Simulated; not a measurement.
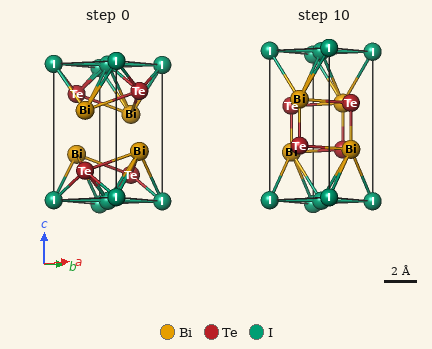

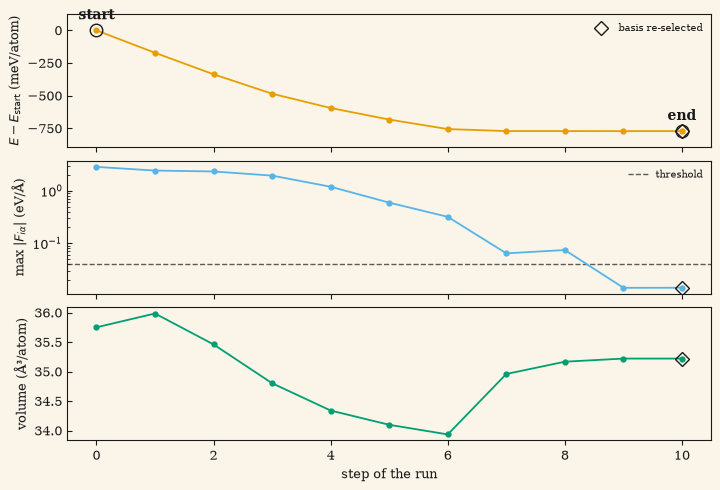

First and last geometry of a relaxation of solid BiTeI (built on the matlockite type) (coarse preliminary run), with the history of the run. Style: ball-and-stick. Shown: the cell of the calculation, from a free direction.

Case: matlockite type (P4/nmm, No. 129).

These are results of DFT PBE, scalar-relativistic, plane waves, PAW, not measurements.

Input file:
```yaml
crystal:
  lattice:
    - [4.9581730307, 0.0, 0.0]
    - [0.0, 4.9581730307, 0.0]
    - [0.0, 0.0, 8.7257663019]
  atoms:
    - { symbol: Bi, position: [0.5, 0.0, 0.6485] }
    - { symbol: Bi, position: [0.0, 0.5, 0.3515] }
    - { symbol: Te, position: [0.5, 0.0, 0.2055] }
    - { symbol: Te, position: [0.0, 0.5, 0.7945] }
    - { symbol: I, position: [0.0, 0.0, 0.0] }
    - { symbol: I, position: [0.5, 0.5, 0.0] }
basis:
  ecutwfc: 420
kpoints:
  mp_grid: { grid: [4, 4, 2] }
hamiltonian:
  xc: pbe
scf:
  occupations: { method: gaussian, width: 0.1 }
  lower_state_search: "off"
output:
  forces: true
  stress: true
  eigenvalues: true
relax:
  adjacent_minimum: "off"
  f_tol: 0.04
  max_steps: 70
  cell: { stress_tol: 0.4 }
```

Command:
```bash
dft run input.yaml --threads 1 --pin off --max-ram 2560MiB --backend cpu --events-out ev --progress --plain --runs-dir out
```

### What do the curves and the structures tell?

It converged. The largest moves relative to the cell, 1.43 Å, are those of Te3 and Te4. Te3 goes along +c. By element the largest moves are Te 1.43 Å, Bi 0.17 Å. I stays in place. The drawn cell changes as follows: a = b 4.958 → 4.699 Å (−5.2 %), c 8.726 → 9.570 Å (+9.7 %); the volume changes by −1.5 %. Near-neighbour distances that change, for instance: Te3–I5 3.060 → 4.133 Å, Bi1–Te3 3.866 → 2.973 Å, Bi1–Te4 3.730 → 3.329 Å, I5–I6 3.506 → 3.323 Å. New bonds form, among them: Bi1–Te3 (3.87 → 2.97 Å), Bi2–Te4 (3.87 → 2.97 Å). The space group stays P4/nmm (No. 129). The energy falls by 771 meV per atom in 9 accepted moves (10 points after the start). Largest force component: 2.9 eV/Å at the start, 0.014 eV/Å at the end. The pressure goes from 1.29 to 0.02 GPa. The SCF was repeated once at an unchanged geometry on a basis and grid sized afresh for the cell, which shifted the energy by less than 0.05 meV per atom at most.

Limits of the set-up: layers or molecules are held without a dispersion correction, so any spacing between them is unreliable.

The PBE cell relaxation behind this (6 atoms in its input) took 1.8 min of wall time on one thread of Arm Neoverse V1, with a peak memory of 0.51 GiB. The host was shared, so the time is rough. The program was a development build.
